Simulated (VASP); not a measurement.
# Single-point calculation of CaF$_{2}$

- system: CaF$_{2}$ (Fm-3m, 3 atoms in the cell)
- method: DFT, plane waves, PAW, settings varied from a PBE run (VASP 6.6.1)

The structure was built on a prototype by a generator. The geometry comes from this level: r2SCAN (a point of a series of strains).

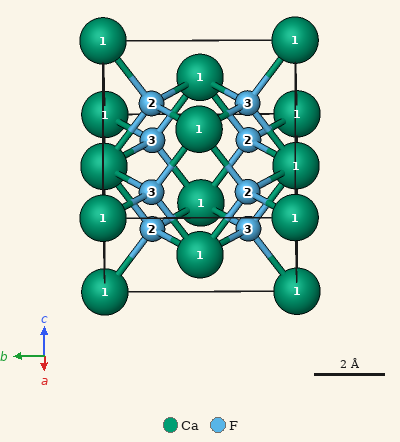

The structure as given in the input (ball-and-stick view of the cell 4 times as large as that of the calculation, set on its symmetry axes, seen at an oblique angle; atoms are numbered from 1 in the order of the input). Near neighbours in the crystal (not all of them lie inside the picture): Ca has 8 F at 2.38 Å; F has 4 Ca at 2.38 Å.

### INCAR
```
ENCUT = 520.000000
SIGMA = 0.020000
EDIFF = 1.00e-07
GGA = PE
PREC = Accurate
IBRION = -1
ISIF = 2
ISMEAR = -1
NSW = 0
LASPH = .TRUE.
LCHARG = .FALSE.
LWAVE = .FALSE.
LREAL = .FALSE.
NBANDS = 52
IVDW = 21
NELM = 93
```

### KPOINTS
```
KPOINTS created by Atomic Simulation Environment
0
Gamma
8 8 8
0 0 0
```

### POSCAR
```
Ca F
 1.0000000000000000
     0.0000000000000000    2.7467889036000002    2.7467889036000002
     2.7467889036000002    0.0000000000000000    2.7467889036000002
     2.7467889036000002    2.7467889036000002    0.0000000000000000
 Ca  F
   1   2
Cartesian
  0.0000000000000000  0.0000000000000000  0.0000000000000000
  1.3733944517999999  1.3733944517999999  1.3733944517999999
  4.1201833554000000  4.1201833554000000  4.1201833554000000
```

Launch command:
```bash
mpirun -np 1 vasp_std
```

### OSZICAR
```
N       E                     dE             d eps       ncg     rms          rms(c)
DAV:   1     0.220658508845E+03    0.22066E+03   -0.99083E+03  3016   0.466E+02
DAV:   2    -0.679272142341E+01   -0.22745E+03   -0.21157E+03  3388   0.182E+02
DAV:   3    -0.185700872351E+02   -0.11777E+02   -0.11637E+02  3644   0.397E+01
DAV:   4    -0.186455869003E+02   -0.75500E-01   -0.75463E-01  3508   0.320E+00
DAV:   5    -0.186458026166E+02   -0.21572E-03   -0.21571E-03  3456   0.170E-01    0.801E+00
DAV:   6    -0.173158599404E+02    0.13299E+01   -0.17010E+00  3420   0.586E+00    0.297E+00
DAV:   7    -0.173158725374E+02   -0.12597E-04   -0.10550E-01  3636   0.126E+00    0.174E+00
DAV:   8    -0.173354427436E+02   -0.19570E-01   -0.37043E-02  3732   0.821E-01    0.247E-01
DAV:   9    -0.173366392827E+02   -0.11965E-02   -0.12675E-03  3616   0.166E-01    0.104E-01
DAV:  10    -0.173380622071E+02   -0.14229E-02   -0.62130E-04  3356   0.900E-02    0.238E-02
DAV:  11    -0.173380692355E+02   -0.70284E-05   -0.18052E-05  3628   0.212E-02    0.710E-03
DAV:  12    -0.173380756638E+02   -0.64284E-05   -0.45544E-06  3348   0.104E-02    0.393E-03
DAV:  13    -0.173380752360E+02    0.42788E-06   -0.71520E-07  3688   0.419E-03    0.964E-04
DAV:  14    -0.173380752495E+02   -0.13546E-07   -0.65873E-08  3260   0.108E-03
   1 F= -.17599611E+02 E0= -.17599611E+02  d E =-.915785E-14
```

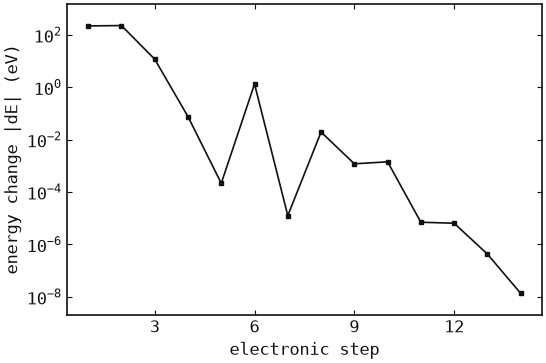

Convergence of the self-consistent field: energy change |dE| against the electronic step. It takes 14 electronic steps. The density is held fixed in the first few steps, and dE rises again when its update begins.

### Parts of OUTCAR
```
k-points           NKPTS =     29   k-points in BZ     NKDIM =     29   number of bands    NBANDS=     52

   NELECT =      24.0000    total number of electrons

   dimension x,y,z NGX =    30 NGY =   30 NGZ =   30
   dimension x,y,z NGXF=    60 NGYF=   60 NGZF=   60

  energy-cutoff  :      520.00
  volume of cell :       41.45
      direct lattice vectors                 reciprocal lattice vectors
     0.000000000  2.746788904  2.746788904    -0.182030734  0.182030734  0.182030734
     2.746788904  0.000000000  2.746788904     0.182030734 -0.182030734  0.182030734
     2.746788904  2.746788904  0.000000000     0.182030734  0.182030734 -0.182030734

 k-points in reciprocal lattice and weights: KPOINTS created by Atomic Simulation Env
   0.00000000  0.00000000  0.00000000       0.002
   0.12500000  0.00000000  0.00000000       0.016
   0.25000000  0.00000000  0.00000000       0.016
   0.37500000  0.00000000  0.00000000       0.016
   0.50000000  0.00000000  0.00000000       0.008
   0.12500000  0.12500000  0.00000000       0.012
   0.25000000  0.12500000  0.00000000       0.047
   0.37500000  0.12500000  0.00000000       0.047
   0.50000000  0.12500000  0.00000000       0.047
  -0.37500000  0.12500000  0.00000000       0.047
  -0.25000000  0.12500000  0.00000000       0.047
  -0.12500000  0.12500000  0.00000000       0.023
   0.25000000  0.25000000  0.00000000       0.012
   0.37500000  0.25000000  0.00000000       0.047
   0.50000000  0.25000000  0.00000000       0.047
  -0.37500000  0.25000000  0.00000000       0.047
  -0.25000000  0.25000000  0.00000000       0.023
   0.37500000  0.37500000  0.00000000       0.012
   0.50000000  0.37500000  0.00000000       0.047
  -0.37500000  0.37500000  0.00000000       0.023
   0.50000000  0.50000000  0.00000000       0.006
   0.37500000  0.25000000  0.12500000       0.047
   0.50000000  0.25000000  0.12500000       0.094
  -0.37500000  0.25000000  0.12500000       0.047
   0.50000000  0.37500000  0.12500000       0.047
  -0.37500000  0.37500000  0.12500000       0.094
  -0.25000000  0.37500000  0.12500000       0.047
  -0.37500000  0.50000000  0.12500000       0.023
  -0.25000000  0.50000000  0.25000000       0.012

 E-fermi :  -0.5013

 k-point     1 :       0.0000    0.0000    0.0000
  band No.  band energies     occupation
      1     -37.1694      2.00000
      2     -20.9526      2.00000
      3     -20.2061      2.00000
      4     -18.1085      2.00000
      5     -18.1085      2.00000
      6     -18.1085      2.00000
      7      -3.1152      2.00000
      8      -3.1152      2.00000
      9      -3.1152      2.00000
     10      -1.3123      2.00000
     11      -1.3123      2.00000
     12      -1.3123      2.00000
     13       6.1161      0.00000
     14       8.0373      0.00000
     15       8.0373      0.00000
     16      10.0307      0.00000
     17      10.0307      0.00000
     18      10.0307      0.00000
     19      15.7421      0.00000
     20      15.7421      0.00000
     21      15.7421      0.00000
     22      21.3974      0.00000
     23      22.3593      0.00000
     24      22.3593      0.00000
     25      24.1856      0.00000
     26      24.1856      0.00000
     27      24.1856      0.00000
     28      26.1454      0.00000
     29      26.1454      0.00000
     30      26.1454      0.00000
     31      32.0252      0.00000
     32      34.7465      0.00000
     33      34.7465      0.00000
     34      34.7465      0.00000
     35      37.5368      0.00000
     36      37.5368      0.00000
     37      37.5368      0.00000
     38      38.9893      0.00000
     39      38.9893      0.00000
     40      39.0899      0.00000
     41      45.1068      0.00000
     42      45.1068      0.00000
     43      45.9079      0.00000
     44      45.9079      0.00000
     45      45.9079      0.00000
     46      48.5448      0.00000
     47      48.5448      0.00000
     48      48.5448      0.00000
     49      50.2531      0.00000
     50      50.2532      0.00000
     51      50.2550      0.00000
     52      50.6953      0.00000

 k-point     2 :       0.1250    0.0000    0.0000
  band No.  band energies     occupation
      1     -37.1650      2.00000
      2     -20.9900      2.00000
      3     -20.2443      2.00000
      4     -18.1141      2.00000
      5     -18.1141      2.00000
      6     -18.0419      2.00000
      7      -3.0470      2.00000
      8      -3.0470      2.00000
      9      -2.9930      2.00000
     10      -1.4896      2.00000
     11      -1.3821      2.00000
     12      -1.3821      2.00000
     13       6.5130      0.00000
     14       8.0683      0.00000
     15       8.0683      0.00000
     16       9.8849      0.00000
     17       9.9926      0.00000
     18       9.9926      0.00000
     19      15.0231      0.00000
     20      16.0670      0.00000
     21      16.0670      0.00000
     22      21.8591      0.00000
     23      21.8591      0.00000
     24      22.1756      0.00000
     25      24.0533      0.00000
     26      24.0533      0.00000
     27      24.1668      0.00000
     28      25.7846      0.00000
     29      26.6450      0.00000
     30      26.6450      0.00000
     31      32.4808      0.00000
     32      33.4646      0.00000
     33      33.4646      0.00000
     34      34.9424      0.00000
     35      37.5829      0.00000
     36      38.0750      0.00000
     37      38.0750      0.00000
     38      39.6356      0.00000
     39      40.0506      0.00000
     40      40.0506      0.00000
     41      43.8835      0.00000
     42      43.8835      0.00000
     43      45.2036      0.00000
     44      45.2036      0.00000
     45      45.4490      0.00000
     46      46.6766      0.00000
     47      47.0669      0.00000
     48      48.1830      0.00000
     49      48.1830      0.00000
     50      48.9634      0.00000
     51      48.9634      0.00000
     52      51.0694      0.00000

 k-point     3 :       0.2500    0.0000    0.0000
  band No.  band energies     occupation
      1     -37.1543      2.00000
      2     -21.0542      2.00000
      3     -20.3661      2.00000
      4     -18.1278      2.00000
      5     -18.1278      2.00000
      6     -17.8746      2.00000
      7      -2.8675      2.00000
      8      -2.8675      2.00000
      9      -2.7032      2.00000
     10      -1.8614      2.00000
     11      -1.5601      2.00000
     12      -1.5601      2.00000
     13       7.4155      0.00000
     14       8.1424      0.00000
     15       8.1424      0.00000
     16       9.6529      0.00000
     17       9.9008      0.00000
     18       9.9008      0.00000
     19      13.7390      0.00000
     20      16.9317      0.00000
     21      16.9317      0.00000
     22      20.9183      0.00000
     23      20.9183      0.00000
     24      21.8595      0.00000
     25      23.8555      0.00000
     26      23.8555      0.00000
     27      25.0114      0.00000
     28      26.1819      0.00000
     29      27.1396      0.00000
     30      27.1396      0.00000
     31      32.2228      0.00000
     32      32.2228      0.00000
     33      33.4950      0.00000
     34      35.5017      0.00000
     35      37.5495      0.00000
     36      38.1247      0.00000
     37      38.1247      0.00000
     38      40.0719      0.00000
     39      40.0719      0.00000
     40      40.2867      0.00000
     41      42.8909      0.00000
     42      43.7304      0.00000
     43      43.7304      0.00000
     44      43.9074      0.00000
     45      43.9074      0.00000
     46      44.2141      0.00000
     47      46.4569      0.00000
     48      49.0296      0.00000
     49      49.0296      0.00000
     50      49.4082      0.00000
     51      49.4082      0.00000
     52      50.2116      0.00000

 k-point     4 :       0.3750    0.0000    0.0000
  band No.  band energies     occupation
      1     -37.1436      2.00000
      2     -21.0770      2.00000
      3     -20.5301      2.00000
      4     -18.1414      2.00000
      5     -18.1414      2.00000
      6     -17.7023      2.00000
      7      -2.6489      2.00000
      8      -2.6489      2.00000
      9      -2.4252      2.00000
     10      -2.1734      2.00000
     11      -1.7702      2.00000
     12      -1.7702      2.00000
     13       8.2149      0.00000
     14       8.2149      0.00000
     15       8.2277      0.00000
     16       9.6157      0.00000
     17       9.8091      0.00000
     18       9.8091      0.00000
     19      12.7511      0.00000
     20      17.9844      0.00000
     21      17.9844      0.00000
     22      20.1563      0.00000
     23      20.1563      0.00000
     24      20.5846      0.00000
     25      23.6256      0.00000
     26      23.6256      0.00000
     27      24.9205      0.00000
     28      26.8617      0.00000
     29      26.8617      0.00000
     30      29.0540      0.00000
     31      32.0869      0.00000
     32      32.0869      0.00000
     33      34.3208      0.00000
     34      36.2816      0.00000
     35      36.8323      0.00000
     36      37.5479      0.00000
     37      37.5479      0.00000
     38      38.7691      0.00000
     39      38.9237      0.00000
     40      38.9237      0.00000
     41      42.0545      0.00000
     42      42.2744      0.00000
     43      42.2744      0.00000
     44      43.3024      0.00000
     45      46.2730      0.00000
     46      46.2730      0.00000
     47      46.7535      0.00000
     48      47.7668      0.00000
     49      49.6881      0.00000
     50      49.6881      0.00000
     51      51.7273      0.00000
     52      51.7273      0.00000

 k-point     5 :       0.5000    0.0000    0.0000
  band No.  band energies     occupation
      1     -37.1391      2.00000
      2     -21.0693      2.00000
      3     -20.6144      2.00000
      4     -18.1470      2.00000
      5     -18.1470      2.00000
      6     -17.6302      2.00000
      7      -2.5308      2.00000
      8      -2.5308      2.00000
      9      -2.3286      2.00000
     10      -2.2750      2.00000
     11      -1.8827      2.00000
     12      -1.8827      2.00000
     13       8.2443      0.00000
     14       8.2443      0.00000
     15       8.5731      0.00000
     16       9.5849      0.00000
     17       9.7713      0.00000
     18       9.7713      0.00000
     19      12.4541      0.00000
     20      18.5367      0.00000
     21      18.5367      0.00000
     22      19.8417      0.00000
     23      19.8417      0.00000
     24      19.9685      0.00000
     25      23.4844      0.00000
     26      23.4844      0.00000
     27      24.9063      0.00000
     28      26.5761      0.00000
     29      26.5761      0.00000
     30      31.0778      0.00000
     31      32.2408      0.00000
     32      32.2408      0.00000
     33      34.6012      0.00000
     34      35.0605      0.00000
     35      36.7501      0.00000
     36      36.9470      0.00000
     37      36.9471      0.00000
     38      38.7588      0.00000
     39      38.9050      0.00000
     40      38.9050      0.00000
     41      41.1258      0.00000
     42      41.6556      0.00000
     43      41.6556      0.00000
     44      44.1142      0.00000
     45      45.9387      0.00000
     46      47.0951      0.00000
     47      47.5248      0.00000
     48      47.5248      0.00000
     49      49.9851      0.00000
     50      49.9851      0.00000
     51      52.6399      0.00000
     52      52.6399      0.00000

 [... the levels of 23 k-points are left out ...]

 k-point    29 :      -0.2500    0.5000    0.2500
  band No.  band energies     occupation
      1     -37.1291      2.00000
      2     -20.9334      2.00000
      3     -20.9334      2.00000
      4     -18.2068      2.00000
      5     -17.7832      2.00000
      6     -17.7832      2.00000
      7      -3.2699      2.00000
      8      -3.1489      2.00000
      9      -2.0830      2.00000
     10      -2.0830      2.00000
     11      -1.3325      2.00000
     12      -1.1470      2.00000
     13       7.3255      0.00000
     14       8.5990      0.00000
     15       8.7653      0.00000
     16       8.7653      0.00000
     17       9.7083      0.00000
     18      13.2386      0.00000
     19      14.3515      0.00000
     20      14.3910      0.00000
     21      14.3910      0.00000
     22      20.5495      0.00000
     23      20.8162      0.00000
     24      20.9525      0.00000
     25      20.9525      0.00000
     26      26.1883      0.00000
     27      26.1883      0.00000
     28      28.1567      0.00000
     29      29.7053      0.00000
     30      30.6362      0.00000
     31      31.0150      0.00000
     32      31.0150      0.00000
     33      33.5093      0.00000
     34      34.2528      0.00000
     35      35.6606      0.00000
     36      37.1755      0.00000
     37      37.1755      0.00000
     38      38.2709      0.00000
     39      38.2709      0.00000
     40      38.8339      0.00000
     41      39.9809      0.00000
     42      40.4543      0.00000
     43      41.9391      0.00000
     44      41.9391      0.00000
     45      42.3971      0.00000
     46      50.5659      0.00000
     47      50.5659      0.00000
     48      50.6943      0.00000
     49      52.1280      0.00000
     50      52.1674      0.00000
     51      52.6463      0.00000
     52      52.7235      0.00000

  Total      -0.17832    -0.17832    -0.17832     0.00000     0.00000    -0.00000
  in kB      -6.89286    -6.89286    -6.89286     0.00000     0.00000    -0.00000
  external pressure =       -6.89 kB  Pullay stress =        0.00 kB

 POSITION                                       TOTAL-FORCE (eV/Angst)
 -----------------------------------------------------------------------------------
      0.00000      0.00000      0.00000        -0.000000      0.000000      0.000000
      1.37339      1.37339      1.37339         0.000000      0.000000     -0.000000
      4.12018      4.12018      4.12018        -0.000000     -0.000000     -0.000000
 -----------------------------------------------------------------------------------
    total drift:                                0.000000     -0.000000      0.000000

  FREE ENERGIE OF THE ION-ELECTRON SYSTEM (eV)
  ---------------------------------------------------
  free  energy   TOTEN  =       -17.5996106797 eV

  energy  without entropy=      -17.5996106797  energy(sigma->0) =      -17.59961068
```

### Key numbers

| quantity | value |
| --- | --- |
| outcome | converged |
| space group (tolerance 0.01 Å) | Fm-3m (225) |
| electrons treated | 24 |
| free energy | −17.5996 eV |
| Fermi energy | −0.501 eV |
| band gap | 7.18 eV |
| pressure | −0.69 GPa |
| largest force (length of the vector) | under 0.001 eV/Å |
| hardware | 1 CPU thread, shared host |
| wall time | 2.3 min |
| peak memory | 0.2 GiB |

### Notes

Settings chosen away from the usual ones: NBANDS changed; IVDW = 21; NELM = 93.

Hardware used: one MPI rank of Intel Xeon Platinum 8488C. The machine was shared with other jobs.
